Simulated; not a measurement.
**What a change does: single-point calculation on MoW**

System: MoW (P6/mmm, 2 atoms in the cell).
Method of run A: DFT PBE, scalar-relativistic, plane waves, PAW, no spin polarisation.

The structure was made by a generator, so it may or may not be a known phase. Text and figures count atoms from 1; the logs count them from 0 in places.

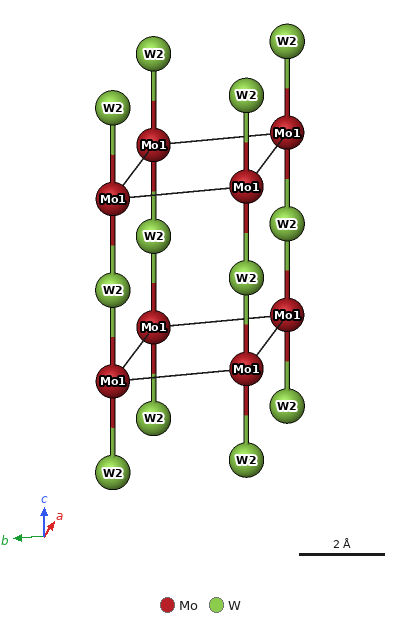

Fig. 1: The structure as given in the input (ball-and-stick view of the cell of the calculation, seen at an oblique angle; bonded neighbours outside the cell are drawn too; atoms are numbered from 1 in the order of the input). An atom can appear more than once, as a periodic image.

**The input, run A**
```yaml
crystal:
  lattice:
    - [3.24162972, 0.0, 0.0]
    - [-1.62081486, 2.80733369, 0.0]
    - [0.0, 0.0, 4.73564592]
  atoms:
    - { symbol: Mo, position: [0.0, 0.0, 0.0] }
    - { symbol: W, position: [0.0, 0.0, 0.5] }
basis:
  ecutwfc: 420
kpoints:
  mp_grid: { grid: [6, 6, 4] }
hamiltonian:
  xc: pbe
scf:
  occupations: { method: gaussian, width: 0.1 }
  lower_state_search: "off"
output:
  forces: true
  stress: true
  eigenvalues: true
```

Command:
```bash
dft run input.yaml --threads 1 --pin off --max-ram 2560MiB --backend cpu --events-out ev --progress --plain --runs-dir out
```

Hardware: 1 thread of Arm Neoverse V2, 24 GiB of memory available, shared host.

**Output, shortened to warnings, some set-up lines, iterations and results (run A)**
```
Basis set: ecut = 420 eV, 867 PW (Γ), exchange–correlation on 48×48×64 points (8 copies of the dense FFT grid, shifted against one another)
Symmetry: 24 space group operations
k-points: 21 of 144
Initial density: superposition of atomic densities (neutral atoms: chi_scale 0, normalization atom), corrected by the library's trained network
[...]
SCF iter   1: F=—  HF=-15336.855054 eV  |F-HF|=—  |Δ(HF+E_count)|=         —  Δρ=8.57e-3  dr2=2.68e-2  ethr=1.77e-3  ⟨swp⟩=5.1  Hψ=1739  notcnv=0
SCF iter   2: F=—  HF=-15336.851637 eV  |F-HF|=—  |Δ(HF+E_count)|=   3.42e-3  Δρ=3.76e-3  dr2=5.57e-3  ethr=9.59e-5  ⟨swp⟩=1.0  Hψ=546  notcnv=0
SCF iter   3: F=—  HF=-15336.851154 eV  |F-HF|=—  |Δ(HF+E_count)|=   4.83e-4  Δρ=6.78e-4  dr2=2.66e-4  ethr=1.99e-5  ⟨swp⟩=1.8  Hψ=414  notcnv=0
SCF iter   4: F=—  HF=-15336.851147 eV  |F-HF|=—  |Δ(HF+E_count)|=   6.60e-6  Δρ=1.36e-4  dr2=7.85e-6  ethr=9.51e-7  ⟨swp⟩=2.2  Hψ=486  notcnv=0
SCF iter   5: F=—  HF=-15336.851148 eV  |F-HF|=—  |Δ(HF+E_count)|=   1.57e-7  Δρ=2.99e-5  dr2=1.88e-7  ethr=2.80e-8  ⟨swp⟩=2.0  Hψ=625  notcnv=0
SCF iter   6: F=-15336.851148 eV  HF=-15336.851148 eV  |F-HF|=3.00e-9  |Δ(HF+E_count)|=   7.71e-8  Δρ=5.55e-6  dr2=1.02e-8  ethr=3.57e-10  ⟨swp⟩=5.2  Hψ=1478  notcnv=0
SCF 1 converged in 6 iterations: F = -15336.851148 eV  dr2 = 1.02e-8
SCF converged after 6 iterations
Free energy (F): -15336.851148 eV
Harris-Foulkes:  -15336.851148 eV  (|F-HF|=3.00e-9)
Internal energy: -15336.834002 eV  (E = F + TS)
E sigma→0 (E₀):  -15336.842575 eV
Entropy (-TS):   -0.017146 eV (-8.573 meV/atom)
Fermi energy:    14.831515 eV
--- Per-component energies (eV) ---
  E_band       = -323.335154
  E_kinetic    = 881.448234
  E_local      = -1999.408855  (includes V_loc(G=0)·N_el)
  E_nonlocal   = 148.148534
  E_hartree    = 688.023197
  E_xc         = -444.096862
  E_vxc        = -459.389941  (∫ρ·V_xc dr)
  E_paw        = -11764.726801  (= ΣΔE_a)
  E_vpaw       = -270.179833  (= ΣTr[D̂ρ^β])
  E_aug_tail   = -0.000011  (compensation charges beyond the density's cutoff)
  E_ewald      = -2846.221437
  E_smearing   = -0.017146  (= −TS)
  E_closure    = 0.000000  (closes the sum)
  Σ components = -15336.851148   (vs F -15336.851148, Δ=0.00e0)
--- Forces (eV/Å), atoms counted from 1 ---
  atom   1  Mo     0.00000000     0.00000000     0.00000000
  atom   2  W     -0.00000000     0.00000000     0.00000000
  max |Σ_I F_I| component: 1.23e-32 eV/Å
--- Stress (GPa, compression-positive) ---
      -37.675973       0.000000       0.000000
       -0.000000     -37.675973       0.000000
        0.000000       0.000000      16.173441
  P = ⅓ Tr σ = -19.7262 GPa (-197.262 kbar)
```

The input of run B differs as follows (lines with − go, lines with + come):
```diff
-    - [3.24162972, 0.0, 0.0]
-    - [-1.62081486, 2.80733369, 0.0]
-    - [0.0, 0.0, 4.73564592]
+    - [2.7649183415, 0.0, 0.0]
+    - [-1.3824591708, 2.3944895231, 0.0]
+    - [0.0, 0.0, 5.2031776734]
-    - { symbol: Mo, position: [0.0, 0.0, 0.0] }
+    - { symbol: Mo, position: [0.0, 0.0, 0.0], spin: 1.0 }
+  populations: true
+magnetization:
+  spin_polarized: true
```

Predict how the results change.

With the same functional and potentials, run B lies 957.0 meV per atom lower. The pressure goes from −19.73 to 0.00 GPa. The volume per atom goes from 21.55 to 17.22 Å³. With spin allowed, the absolute moment of the cell comes to 0.00 μB. The SCF takes 17 iterations against 6. The plane waves at Γ go from 867 to 665. The two runs start from different initial densities, which also moves the count.

**Output, shortened to warnings, some set-up lines, iterations and results (run B)**
```
WARN: the starting moments were not kept: the SCF closed with an absolute magnetisation of 3.4e-6 μB, where they sum to 1 μB in size (1 site). That is at most 0.1 of that sum. Measured as dr2_m measures the in/out step, that magnetisation stands 3.7e-12 eV from none, at or under the dr2_threshold of 1.0e-7 eV: it is no larger than a step whose dr2_m would equal this threshold. The system may hold …
Basis set: ecut = 420 eV, 665 PW (Γ), exchange–correlation on 40×40×72 points (8 copies of the dense FFT grid, shifted against one another)
Symmetry: 24 space group operations
k-points: 21 of 144
Initial density: superposition of atomic densities (chi_scale 0.1, normalization cell)
[...]
SCF iter   1: F=—  HF=-15339.599773 eV  |F-HF|=—  |Δ(HF+E_count)|=         —  Δρ=7.40e-2 (↑7.40e-2 ↓3.45e-2)  dr2=7.64e0  dr2_m=2.63e-1  M=0.392 μB ∫|m|=0.403 μB  β_m=0.30  …
SCF iter   2: F=—  HF=-15338.934602 eV  |F-HF|=—  |Δ(HF+E_count)|=   6.65e-1  Δρ=4.17e-2 (↑4.17e-2 ↓2.47e-2)  dr2=1.02e0  dr2_m=1.40e-1  M=0.320 μB ∫|m|=0.339 μB  β_m=0.30  …
SCF iter   3: F=—  HF=-15338.785525 eV  |F-HF|=—  |Δ(HF+E_count)|=   1.49e-1  Δρ=2.27e-2 (↑2.27e-2 ↓2.02e-2)  dr2=2.60e-1  dr2_m=6.88e-2  M=0.333 μB ∫|m|=0.342 μB  β_m=0.30  …
SCF iter   4: F=—  HF=-15338.738699 eV  |F-HF|=—  |Δ(HF+E_count)|=   4.68e-2  Δρ=1.33e-2 (↑1.33e-2 ↓1.22e-2)  dr2=1.85e-2  dr2_m=4.68e-2  M=0.250 μB ∫|m|=0.264 μB  β_m=0.30  …
SCF iter   5: F=—  HF=-15338.747684 eV  |F-HF|=—  |Δ(HF+E_count)|=   8.98e-3  Δρ=1.02e-2 (↑9.10e-3 ↓1.02e-2)  dr2=3.35e-3  dr2_m=2.78e-2  M=0.222 μB ∫|m|=0.234 μB  β_m=0.30  …
[... 8 lines ...]
SCF iter  14: F=-15338.765229 eV  HF=-15338.765229 eV  |F-HF|=2.29e-9  |Δ(HF+E_count)|=   2.80e-7  Δρ=2.94e-6 (↑2.43e-6 ↓2.94e-6)  dr2=5.31e-10  dr2_m=2.04e-9  M=0.000 μB …
SCF iter  15: F=-15338.765229 eV  HF=-15338.765229 eV  |F-HF|=2.16e-10  |Δ(HF+E_count)|=   3.80e-9  Δρ=9.11e-7 (↑8.21e-7 ↓9.11e-7)  dr2=3.48e-11  dr2_m=2.27e-10  M=0.000 μB …
SCF iter  16: F=-15338.765229 eV  HF=-15338.765229 eV  |F-HF|=4.18e-11  |Δ(HF+E_count)|=  4.71e-10  Δρ=3.58e-7 (↑3.53e-7 ↓3.58e-7)  dr2=1.56e-12  dr2_m=3.90e-11  M=0.000 μB …
SCF iter  17: F=-15338.765229 eV  HF=-15338.765229 eV  |F-HF|=0.00e0  |Δ(HF+E_count)|=  9.46e-11  Δρ=8.67e-8 (↑8.67e-8 ↓7.39e-8)  dr2=6.21e-13  dr2_m=1.94e-12  M=0.000 μB …
SCF 1 converged in 17 iterations: F = -15338.765229 eV  dr2 = 6.21e-13
SCF converged after 17 iterations
Magnetization: 0.0000 μB (14.0000 up, 14.0000 down)
Absolute magnetization: 0.0000 μB (∫|ρ↑−ρ↓|, with the PAW one-centre terms)
Spin contamination: 0.0000 ħ² per cell (⟨S²⟩ above its minimum at these occupations)
Per-site moments (μB) at R_I (Å): [(3.1314849042375015e-8, 1.07315539513875), (2.0184806676276807e-6, 1.07315539513875)]
Free energy (F): -15338.765229 eV
Harris-Foulkes:  -15338.765229 eV  (|F-HF|=0.00e0)
Internal energy: -15338.750718 eV  (E = F + TS)
E sigma→0 (E₀):  -15338.757973 eV
Entropy (-TS):   -0.014511 eV (-7.255 meV/atom)
Fermi energy:    19.686530 eV
--- Per-component energies (eV) ---
  E_band       = -191.378889
  E_kinetic    = 890.240530
  E_local      = -1579.355337  (includes V_loc(G=0)·N_el)
  E_nonlocal   = 146.461144
  E_hartree    = 543.436985
  E_xc         = -448.826719
  E_vxc        = -465.719990  (∫ρ·V_xc dr)
  E_paw        = -11764.547924  (= ΣΔE_a)
  E_vpaw       = -269.879192  (= ΣTr[D̂ρ^β])
  E_aug_tail   = -0.000016  (compensation charges beyond the density's cutoff)
  E_ewald      = -3126.159380
  E_smearing   = -0.014511  (= −TS)
  E_closure    = 0.000000  (closes the sum)
  Σ components = -15338.765229   (vs F -15338.765229, Δ=0.00e0)
--- Forces (eV/Å), atoms counted from 1 ---
  atom   1  Mo    -0.00000000    -0.00000000     0.00000000
  atom   2  W      0.00000000    -0.00000000     0.00000000
  max |Σ_I F_I| component: 6.58e-34 eV/Å
--- Stress (GPa, compression-positive) ---
       -0.038881       0.000000       0.000000
        0.000000      -0.038881       0.000000
        0.000000       0.000000       0.092569
  P = ⅓ Tr σ = 0.0049 GPa (0.049 kbar)
--- Löwdin populations: 2 sites ---
  site symbol       q [e]    m [muB]
     0     Mo     14.0219    -0.0000
     1      W     13.8051     0.0000
  spilling = 0.006180 (of n_electrons = 28.000000)
```

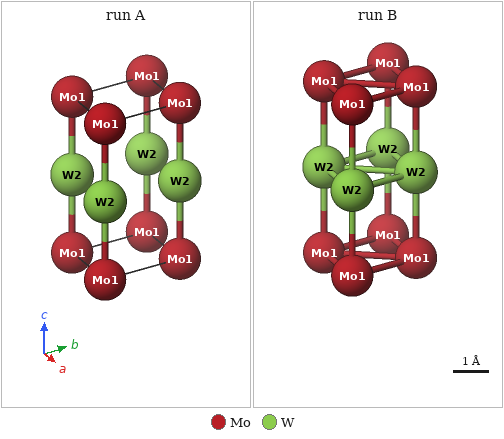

Fig. 2: The two input geometries at one scale (ball-and-stick view of the cell of the calculation, seen slightly off an axis). No atom moves by more than 0.005 Å relative to the cell. The volume changes by −20.1 %, with a = b 3.242 → 2.765 Å (−14.7 %), c 4.736 → 5.203 Å (+9.9 %). Among the contacts that change: W2–W2 3.242 → 2.765 Å, Mo1–Mo1 3.242 → 2.765 Å, Mo1–W2 2.368 → 2.602 Å.

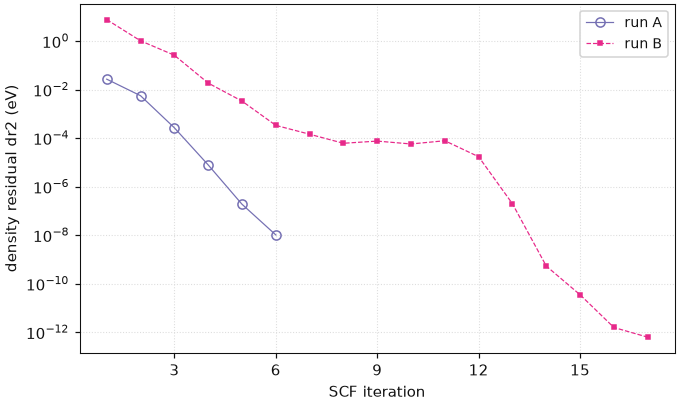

Fig. 3: Convergence of the two runs: density residual dr2 against the SCF iteration. Run A takes 6 iterations in all, and run B takes 17.

**The two runs side by side**

| quantity | run A | run B |
| --- | --- | --- |
| outcome | converged | converged |
| free energy per atom (eV) | −7668.4256 | −7669.3826 |
| energy per atom, smearing taken to zero (eV) | −7668.4213 | −7669.3790 |
| gap on the mesh (eV) | 0.00 | 0.00 |
| pressure (GPa) | −19.73 | 0.00 |
| volume per atom (Å³) | 21.55 | 17.22 |
| largest force (eV/Å) | 0.000 | 0.000 |
| SCF iterations | 6 | 17 |
| irreducible k-points | 21 | 21 |
| plane waves at Γ | 867 | 665 |
| net moment of the cell (μB) | – | 0.00 |
| absolute moment of the cell (μB) | – | 0.00 |
| wall time (shared host) | 0.89 s | 3 s |

For both runs: Spin–orbit coupling is left out, which matters for W. For run B: Warnings: starting moments were lost or changed.
